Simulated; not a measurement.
# AlCo: geometry relaxation (part 2 of 2)

AlCo (P6/mmm, 6 atoms in the cell); DFT PBE, scalar-relativistic, plane waves, PAW, no spin polarisation; cutoff 420 eV, 6×6×6 k-mesh, Gaussian smearing of 0.1 eV. The structure was built on a prototype by a generator; it need not be a known phase. It belongs to a series of runs on one base structure; here: CoSn type (P6/mmm, No. 191).

Geometry of the input (Å; fractional positions):
```
4.5484  0.0000  0.0000
-2.2742  3.9390  0.0000
0.0000  0.0000  3.6697
Al 0.5000  0.0000  0.0000
Al 0.5000  0.5000  0.0000
Al 0.0000  0.5000  0.0000
Co 0.0000  0.0000  0.0000
Co 0.3333  0.6667  0.5000
Co 0.6667  0.3333  0.5000
```

**Output, continued**
```
Crystal: 6 atoms, lattice volume = 86.791 Å³
iter 1 solved again at ethr=3.15e-6 eV; its pass at ethr=3.10e-3 eV (dr2=1.89e-3 eV) is discarded
SCF iter   1: F=—  HF=-16989.464969 eV  |F-HF|=—  |Δ(HF+E_count)|=         —  Δρ=1.62e-3  dr2=1.91e-3  ethr=3.15e-6  ⟨swp⟩=2.0  Hψ=4566  notcnv=0
preconditioner: auto → Kerker (q_TF=auto, 2.565 Å⁻¹)  [metal: Δε(μ)=0.013 eV  Ē_g=4.295 eV  σ=0.100 eV  W_gap=0.07  n_scr=26 (ndim 8)  ℏωp=23.9 eV  f_vac=0.000  D(μ)=4.75/eV (n_scr^D=44)]
SCF iter   2: F=—  HF=-16989.464760 eV  |F-HF|=—  |Δ(HF+E_count)|=   2.09e-4  Δρ=4.84e-4  dr2=2.90e-4  ethr=3.15e-6  ⟨swp⟩=1.0  Hψ=1009  notcnv=0
SCF iter   3: F=—  HF=-16989.464689 eV  |F-HF|=—  |Δ(HF+E_count)|=   7.09e-5  Δρ=1.91e-4  dr2=5.73e-5  ethr=4.83e-7  ⟨swp⟩=1.2  Hψ=1014  notcnv=0
SCF iter   4: F=—  HF=-16989.464680 eV  |F-HF|=—  |Δ(HF+E_count)|=   9.27e-6  Δρ=1.10e-4  dr2=1.04e-5  ethr=9.55e-8  ⟨swp⟩=2.5  Hψ=1334  notcnv=0
SCF iter   5: F=—  HF=-16989.464678 eV  |F-HF|=—  |Δ(HF+E_count)|=   1.73e-6  Δρ=2.85e-5  dr2=7.70e-7  ethr=1.73e-8  ⟨swp⟩=2.2  Hψ=1356  notcnv=0
SCF iter   6: F=—  HF=-16989.464678 eV  |F-HF|=—  |Δ(HF+E_count)|=   1.03e-8  Δρ=2.90e-5  dr2=7.26e-7  ethr=1.00e-9  ⟨swp⟩=4.8  Hψ=3740  notcnv=0
SCF iter   7: F=-16989.464678 eV  HF=-16989.464678 eV  |F-HF|=4.04e-9  |Δ(HF+E_count)|=   2.18e-8  Δρ=6.79e-6  dr2=2.60e-8  ethr=1.00e-9  ⟨swp⟩=2.6  Hψ=2990  notcnv=0
SCF 8 converged in 7 iterations: F = -16989.464678 eV  dr2 = 2.60e-8
relax step   8: F+E_penalty+E_count = -16989.46467830 eV  Δ(F+E_penalty+E_count) = -1.627e-3 eV  max|allowed force component| = 1.696e-17 eV/Å  Δτ_max = 0.0000 Å  P = +0.042 GPa  Ω = 86.791 Å³  energy of the carried Pulay correction = -1.336e-3 eV  (7 SCF iters, dr2 threshold 6.00e-7 eV, accepted)
iter 1 solved again at ethr=7.98e-7 eV; its pass at ethr=3.10e-3 eV (dr2=4.79e-4 eV) is discarded
SCF iter   1: F=—  HF=-16989.465141 eV  |F-HF|=—  |Δ(HF+E_count)|=         —  Δρ=4.54e-4  dr2=5.25e-6  ethr=7.98e-7  ⟨swp⟩=3.0  Hψ=6662  notcnv=0
preconditioner: auto → Kerker (q_TF=auto, 2.565 Å⁻¹)  [metal: Δε(μ)=0.012 eV  Ē_g=4.294 eV  σ=0.100 eV  W_gap=0.07  n_scr=26 (ndim 8)  ℏωp=23.9 eV  f_vac=0.000  D(μ)=4.76/eV (n_scr^D=44)]
SCF iter   2: F=—  HF=-16989.465722 eV  |F-HF|=—  |Δ(HF+E_count)|=   5.82e-4  Δρ=2.34e-4  dr2=2.03e-6  ethr=8.76e-9  ⟨swp⟩=2.0  Hψ=1331  notcnv=0
SCF iter   3: F=—  HF=-16989.465926 eV  |F-HF|=—  |Δ(HF+E_count)|=   2.04e-4  Δρ=1.32e-5  dr2=6.08e-8  ethr=3.38e-9  ⟨swp⟩=1.1  Hψ=1013  notcnv=0
SCF iter   4: F=—  HF=-16989.465927 eV  |F-HF|=—  |Δ(HF+E_count)|=   3.77e-8  Δρ=3.33e-6  dr2=4.39e-9  ethr=1.01e-10  ⟨swp⟩=2.0  Hψ=1539  notcnv=0
iter 5 did not close the SCF: its close was put off for the readings that it lacked (scf_convergence_deferred on its scf_iter line)
SCF iter   5: F=-16989.465927 eV  HF=-16989.465927 eV  |F-HF|=3.54e-9  |Δ(HF+E_count)|=   1.51e-8  Δρ=2.21e-6  dr2=3.04e-9  ethr=7.31e-12  ⟨swp⟩=2.0  Hψ=1832  notcnv=0
SCF iter   6: F=-16989.465927 eV  HF=-16989.465927 eV  |F-HF|=2.87e-10  |Δ(HF+E_count)|=   5.43e-9  Δρ=7.09e-7  dr2=5.00e-10  ethr=5.07e-12  ⟨swp⟩=3.0  Hψ=3186  notcnv=0
SCF 9 converged in 6 iterations: F = -16989.465927 eV  dr2 = 5.00e-10
relax step   9: F+E_penalty+E_count = -16989.46592654 eV  Δ(F+E_penalty+E_count) = -1.248e-3 eV  max|allowed force component| = 2.621e-17 eV/Å  Δτ_max = 0.0000 Å  P = +0.029 GPa  Ω = 86.791 Å³  stress off target by 6.30e-2 GPa  SCF on the basis re-selected at this cell (its energy is not comparable with the rows above)  (6 SCF iters)
```

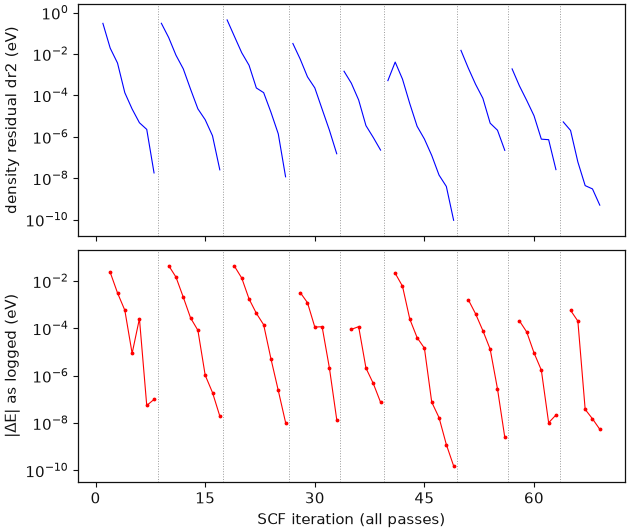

Fig. 1: Convergence of the self-consistent field: density residual dr2 and size of the energy change against the SCF iteration. The dotted lines part the SCF passes of the relaxation: geometry steps, rejected trials and re-solves on a re-selected basis. The 9 passes take 6 to 10 iterations each, 69 in all.

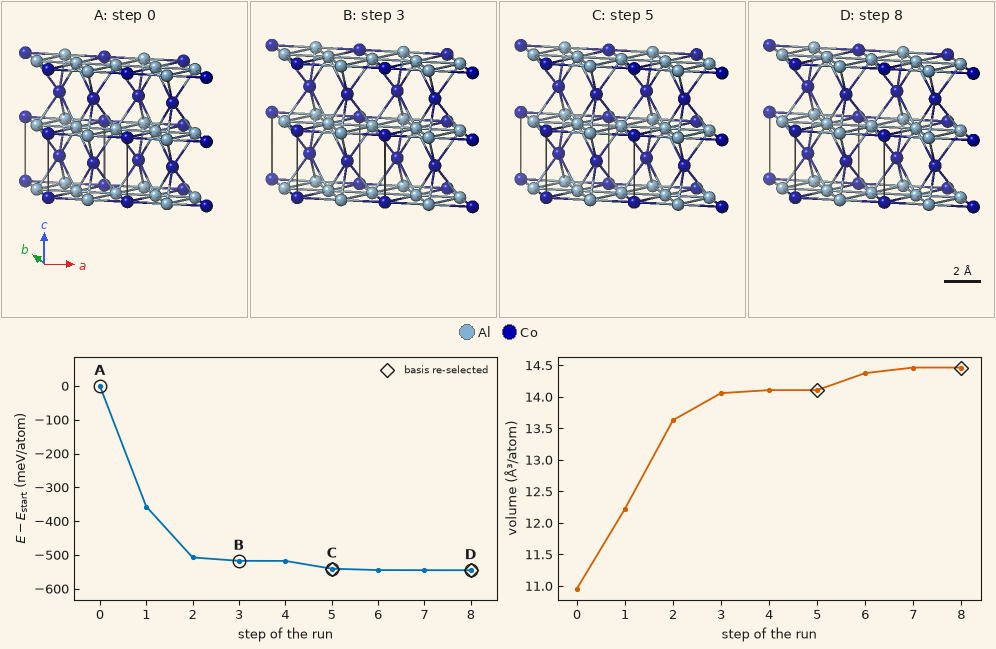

Fig. 2: Frames of the relaxation (ball-and-stick view of the cell of the calculation, repeated 2 × 1 × 2, seen slightly off an axis) above the curves, on which the letters mark them (the first geometry is step 0 here and step 1 in the log).

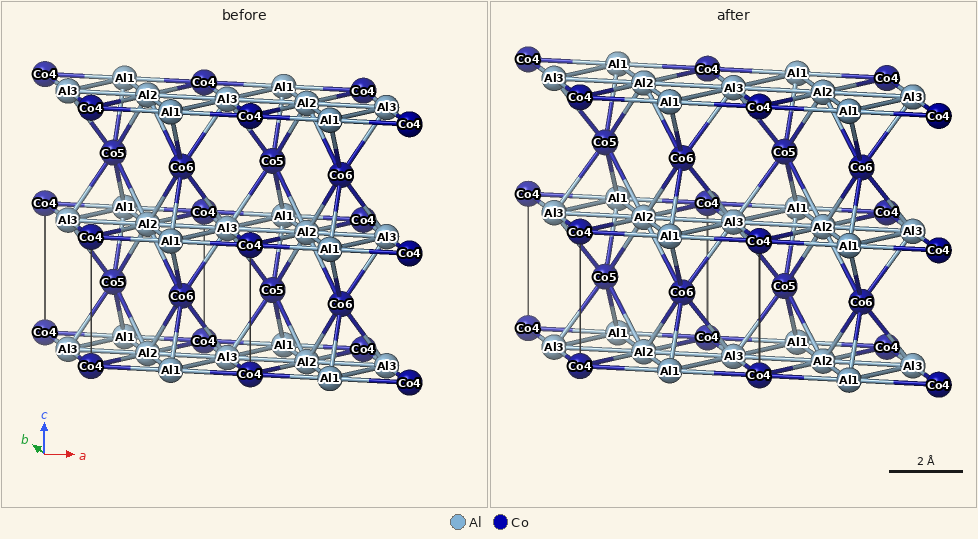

Fig. 3: Before (left) and after (right) the relaxation, at one scale (ball-and-stick view of the cell of the calculation, repeated 2 × 1 × 2, seen slightly off an axis). Over 6 geometry steps the energy falls by 545 meV per atom. All forces vanish by symmetry, so only the cell relaxes. The pressure goes from 59.14 to 0.03 GPa. No atom moves by more than 0.005 Å relative to the cell. The volume changes by +32.0 %, with a = b 4.548 → 5.123 Å (+12.6 %), c 3.670 → 3.819 Å (+4.1 %). Among the contacts that change: Al1–Co4 2.274 → 2.561 Å, Al1–Al2 2.274 → 2.561 Å, Al1–Co5 2.256 → 2.415 Å. Among the angles that change: Al1–Co5–Al1 108.8° → 104.5°, Al1–Co5–Al2 60.5° → 64.1°. The space group stays P6/mmm (No. 191). The energy change given includes the shifts at the re-selections in mid-walk, which come without any move. A last SCF at the same geometry on a re-selected plane-wave basis shifts the energy by −0.2 meV per atom. (Atoms are counted from 1 in the order of the input.)

```
basis re-selected at this cell: Δ(F+E_penalty+E_count) = -1.248e-3 eV, ΔP = -0.012 GPa vs the last step (what re-selecting the basis moved, of the pressure what is left beyond the Pulay correction that the steps carried, after the strain that the cell walked since its last selection, with what the two solves' SCF thresholds leave and, on support functions, any second-order correction that the steps lacked; it is no measure of the basis error at this ecutwfc). This SCF's stress stands 6.30e-2 GPa from its target on what of the cell is left free (relax.cell.stress_tol is 4.00e-1 GPa) and its largest allowed force component is 2.62e-17 eV/Å (relax.f_tol is 4.00e-2 eV/Å): within both
SCF converged after 6 iterations
Free energy (F): -16989.465927 eV
Harris-Foulkes:  -16989.465927 eV  (|F-HF|=2.87e-10)
Internal energy: -16989.442124 eV  (E = F + TS)
E sigma→0 (E₀):  -16989.454025 eV
Entropy (-TS):   -0.023803 eV (-3.967 meV/atom)
Fermi energy:    10.623583 eV
--- Per-component energies (eV) ---
  E_band       = -1051.754576
  E_kinetic    = 1437.796272
  E_local      = -11852.485695  (includes V_loc(G=0)·N_el)
  E_nonlocal   = 1415.734175
  E_hartree    = 5075.748004
  E_xc         = -594.078839
  E_vxc        = -699.237991  (∫ρ·V_xc dr)
  E_paw        = -5963.684422  (= ΣΔE_a)
  E_vpaw       = -1505.058341  (= ΣTr[D̂ρ^β])
  E_aug_tail   = 0.000205  (compensation charges beyond the density's cutoff)
  E_ewald      = -6508.471823
  E_smearing   = -0.023803  (= −TS)
  E_closure    = 0.000000  (closes the sum)
  Σ components = -16989.465927   (vs F -16989.465927, Δ=0.00e0)
--- Forces (eV/Å), atoms counted from 1 ---
  atom   1  Al    -0.00000000    -0.00000000     0.00000000
  atom   2  Al     0.00000000     0.00000000     0.00000000
  atom   3  Al    -0.00000000     0.00000000     0.00000000
  atom   4  Co    -0.00000000     0.00000000     0.00000000
  atom   5  Co    -0.00000000    -0.00000000    -0.00000000
  atom   6  Co     0.00000000     0.00000000     0.00000000
  max |Σ_I F_I| component: 9.25e-18 eV/Å
--- Stress (GPa, compression-positive) ---
        0.062979      -0.000000      -0.000000
       -0.000000       0.062979      -0.000000
       -0.000000       0.000000      -0.038312
  P = ⅓ Tr σ = 0.0292 GPa (0.292 kbar)
--- Band table (eV; the first three rows and the last of 28) ---
  k-point 0: bands = ["-83.7234", "-83.7209", "-83.5477", "-47.2198", "-47.2168", "-46.9713", "-46.9713", "-46.9533", "-46.9533", "-46.8977", "-46.8977", "-46.8557", "0.6032", "5.4484", "7.0954", "7.0954", "7.9577", "7.9577", "7.9756", "8.6712", "8.6712", "9.2289", "9.2289", "9.4517", "9.4517", "9.6467", "10.1068", "10.1068", "10.2163", "10.9432", "10.9432", "11.3526", "11.4231", "11.5055", "11.5055", "15.1993"]
  k-point 1: bands = ["-83.7234", "-83.7209", "-83.5476", "-47.2201", "-47.2170", "-46.9713", "-46.9713", "-46.9533", "-46.9533", "-46.8977", "-46.8977", "-46.8559", "0.8581", "5.7358", "7.0232", "7.0232", "7.6080", "7.9998", "7.9998", "8.7743", "8.7743", "9.0049", "9.1527", "9.1527", "9.5181", "9.5181", "10.0119", "10.1609", "10.1609", "11.0333", "11.0333", "11.0578", "11.6320", "11.6320", "11.8150", "14.8335"]
  k-point 2: bands = ["-83.7233", "-83.7209", "-83.5476", "-47.2209", "-47.2172", "-46.9711", "-46.9711", "-46.9533", "-46.9533", "-46.8977", "-46.8977", "-46.8562", "1.5318", "6.0293", "6.5300", "6.9004", "6.9004", "8.0998", "8.0998", "8.9385", "8.9385", "8.9861", "8.9861", "9.0105", "9.6715", "9.6715", "10.0491", "10.0967", "10.2676", "10.2676", "11.2628", "11.2628", "12.0420", "12.0420", "12.1207", "13.7405"]
  k-point 27: bands = ["-83.7221", "-83.7221", "-83.5476", "-47.2193", "-47.2193", "-46.9726", "-46.9622", "-46.9622", "-46.9518", "-46.8978", "-46.8978", "-46.8563", "3.8978", "3.8978", "5.1558", "6.7016", "6.7016", "8.1886", "8.1886", "8.8310", "9.0591", "9.2670", "9.2670", "9.3204", "9.5291", "9.5675", "9.5675", "9.8386", "9.8386", "10.4407", "10.7309", "10.7309", "10.7420", "12.9248", "12.9248", "16.0806"]
--- Relaxed structure (7 steps of the walk, 7 accepted, 2 SCFs on fresh bases) ---
  F+E_penalty+E_count = -16989.46592654 eV   max|allowed force component| = 2.621e-17 eV/Å   (the final SCF, on the basis selected at the relaxed cell)
  cell:  # Å, volume = 86.7914 Å³
    - [5.122964303193067, -3.251421983350798e-11, 1.4045316487443873e-17]
    - [-2.5614821515683754, 4.436617229262298, -7.022658243644736e-18]
    - [1.1332016711552585e-17, 1.22577878182865e-33, 3.8185946416187515]
  atoms:
    - { symbol: Al, position: [0.49999999999999994, -8.077935669463161e-28, 0.0] }
    - { symbol: Al, position: [0.4999999999999999, 0.49999999999999994, 1.925929944387236e-34] }
    - { symbol: Al, position: [2.0340136176892325e-36, 0.49999999999999994, 1.925929944387236e-34] }
    - { symbol: Co, position: [9.165893132841759e-34, 3.1721303654245413e-34, -1.8222706493065863e-37] }
    - { symbol: Co, position: [0.33333333333333326, 0.6666666666666667, 0.49999999999999983] }
    - { symbol: Co, position: [0.6666666666666666, 0.33333333333333326, 0.49999999999999983] }
```

**Trajectory as extended XYZ (Å, eV, eV/Å), 9 frames, from step=1 to step=9**
```
6
Lattice="4.5484 0.0000 0.0000 -2.2742 3.9390 0.0000 0.0000 0.0000 3.6697" Properties=species:S:1:pos:R:3:forces:R:3 step=1 energy=-16986.19531 pressure_GPa=59.14
Al    2.2742    0.0000    0.0000    0.0000   0.0000   0.0000
Al    1.1371    1.9695    0.0000    0.0000   0.0000   0.0000
Al   -1.1371    1.9695    0.0000    0.0000   0.0000   0.0000
Co    0.0000    0.0000    0.0000    0.0000   0.0000   0.0000
Co    0.0000    2.6260    1.8349    0.0000   0.0000   0.0000
Co    2.2742    1.3130    1.8349    0.0000   0.0000   0.0000
6
Lattice="4.7585 0.0000 0.0000 -2.3792 4.1210 0.0000 0.0000 0.0000 3.7404" Properties=species:S:1:pos:R:3:forces:R:3 step=2 energy=-16988.33533 pressure_GPa=28.02
Al    2.3792    0.0000    0.0000    0.0000   0.0000   0.0000
Al    1.1896    2.0605    0.0000    0.0000   0.0000   0.0000
Al   -1.1896    2.0605    0.0000    0.0000   0.0000   0.0000
Co    0.0000    0.0000    0.0000    0.0000   0.0000   0.0000
Co    0.0000    2.7473    1.8702    0.0000   0.0000   0.0000
Co    2.3792    1.3737    1.8702    0.0000   0.0000   0.0000
6
Lattice="4.9706 0.0000 0.0000 -2.4853 4.3046 0.0000 0.0000 0.0000 3.8221" Properties=species:S:1:pos:R:3:forces:R:3 step=3 energy=-16989.23878 pressure_GPa=5.91
Al    2.4853    0.0000    0.0000    0.0000   0.0000   0.0000
Al    1.2426    2.1523    0.0000    0.0000   0.0000   0.0000
Al   -1.2426    2.1523    0.0000    0.0000   0.0000   0.0000
Co    0.0000    0.0000    0.0000    0.0000   0.0000   0.0000
Co    0.0000    2.8698    1.9111    0.0000   0.0000   0.0000
Co    2.4853    1.4349    1.9111    0.0000   0.0000   0.0000
6
Lattice="5.0418 0.0000 0.0000 -2.5209 4.3663 0.0000 0.0000 0.0000 3.8320" Properties=species:S:1:pos:R:3:forces:R:3 step=4 energy=-16989.29909 pressure_GPa=0.54
Al    2.5209    0.0000    0.0000    0.0000   0.0000   0.0000
Al    1.2604    2.1831    0.0000    0.0000   0.0000   0.0000
Al   -1.2604    2.1831    0.0000    0.0000   0.0000   0.0000
Co    0.0000    0.0000    0.0000    0.0000   0.0000   0.0000
Co    0.0000    2.9109    1.9160    0.0000   0.0000   0.0000
Co    2.5209    1.4554    1.9160    0.0000   0.0000   0.0000
6
Lattice="5.0541 0.0000 0.0000 -2.5270 4.3770 0.0000 0.0000 0.0000 3.8263" Properties=species:S:1:pos:R:3:forces:R:3 step=5 energy=-16989.30037 pressure_GPa=-0.06
Al    2.5270    0.0000    0.0000    0.0000   0.0000   0.0000
Al    1.2635    2.1885    0.0000    0.0000   0.0000   0.0000
Al   -1.2635    2.1885    0.0000    0.0000   0.0000   0.0000
Co    0.0000    0.0000    0.0000    0.0000   0.0000   0.0000
Co    0.0000    2.9180    1.9131    0.0000   0.0000   0.0000
Co    2.5270    1.4590    1.9131    0.0000   0.0000   0.0000
6
Lattice="5.0541 0.0000 0.0000 -2.5270 4.3770 0.0000 0.0000 0.0000 3.8263" Properties=species:S:1:pos:R:3:forces:R:3 step=6 energy=-16989.43846 pressure_GPa=3.12
Al    2.5270    0.0000    0.0000    0.0000   0.0000   0.0000
Al    1.2635    2.1885    0.0000    0.0000   0.0000   0.0000
Al   -1.2635    2.1885    0.0000    0.0000   0.0000   0.0000
Co    0.0000    0.0000    0.0000    0.0000   0.0000   0.0000
Co    0.0000    2.9180    1.9131    0.0000   0.0000   0.0000
Co    2.5270    1.4590    1.9131    0.0000   0.0000   0.0000
6
Lattice="5.1046 0.0000 0.0000 -2.5523 4.4208 0.0000 0.0000 0.0000 3.8225" Properties=species:S:1:pos:R:3:forces:R:3 step=7 energy=-16989.46305 pressure_GPa=0.76
Al    2.5523    0.0000    0.0000    0.0000   0.0000   0.0000
Al    1.2762    2.2104    0.0000    0.0000   0.0000   0.0000
Al   -1.2762    2.2104    0.0000    0.0000   0.0000   0.0000
Co    0.0000    0.0000    0.0000    0.0000   0.0000   0.0000
Co    0.0000    2.9472    1.9113    0.0000   0.0000   0.0000
Co    2.5523    1.4736    1.9113    0.0000   0.0000   0.0000
6
Lattice="5.1230 0.0000 0.0000 -2.5615 4.4366 0.0000 0.0000 0.0000 3.8186" Properties=species:S:1:pos:R:3:forces:R:3 step=8 energy=-16989.46468 pressure_GPa=0.04
Al    2.5615    0.0000    0.0000    0.0000   0.0000   0.0000
Al    1.2807    2.2183    0.0000    0.0000   0.0000   0.0000
Al   -1.2807    2.2183    0.0000    0.0000   0.0000   0.0000
Co    0.0000    0.0000    0.0000    0.0000   0.0000   0.0000
Co    0.0000    2.9577    1.9093    0.0000   0.0000   0.0000
Co    2.5615    1.4789    1.9093    0.0000   0.0000   0.0000
6
Lattice="5.1230 0.0000 0.0000 -2.5615 4.4366 0.0000 0.0000 0.0000 3.8186" Properties=species:S:1:pos:R:3:forces:R:3 step=9 energy=-16989.46593 pressure_GPa=0.03
Al    2.5615    0.0000    0.0000    0.0000   0.0000   0.0000
Al    1.2807    2.2183    0.0000    0.0000   0.0000   0.0000
Al   -1.2807    2.2183    0.0000    0.0000   0.0000   0.0000
Co    0.0000    0.0000    0.0000    0.0000   0.0000   0.0000
Co    0.0000    2.9577    1.9093    0.0000   0.0000   0.0000
Co    2.5615    1.4789    1.9093    0.0000   0.0000   0.0000
```

**Results in brief**

| quantity | value |
| --- | --- |
| outcome | converged |
| space group (tolerance 0.01 Å) | P6/mmm (191) |
| electrons treated | 60 |
| free energy | −16989.4659 eV |
| Fermi energy | 10.624 eV |
| gap on the k-point mesh | none (metallic) |
| pressure | 0.03 GPa |
| final volume | 86.79 Å³ |
| largest force (length of the vector) at the end | under 0.001 eV/Å |
| final cell | a = 5.123 Å, b = 5.123 Å, c = 3.819 Å, α = 90.00°, β = 90.00°, γ = 120.00° |
| hardware | 1 thread of Intel Xeon @ 2.50GHz (Skylake/Cascade Lake), 192 GiB of memory available, shared host |
| wall time | 62 s |
| peak memory | 0.45 GiB |

**Notes**

The run has no spin polarisation, so a magnetic state may lie lower.
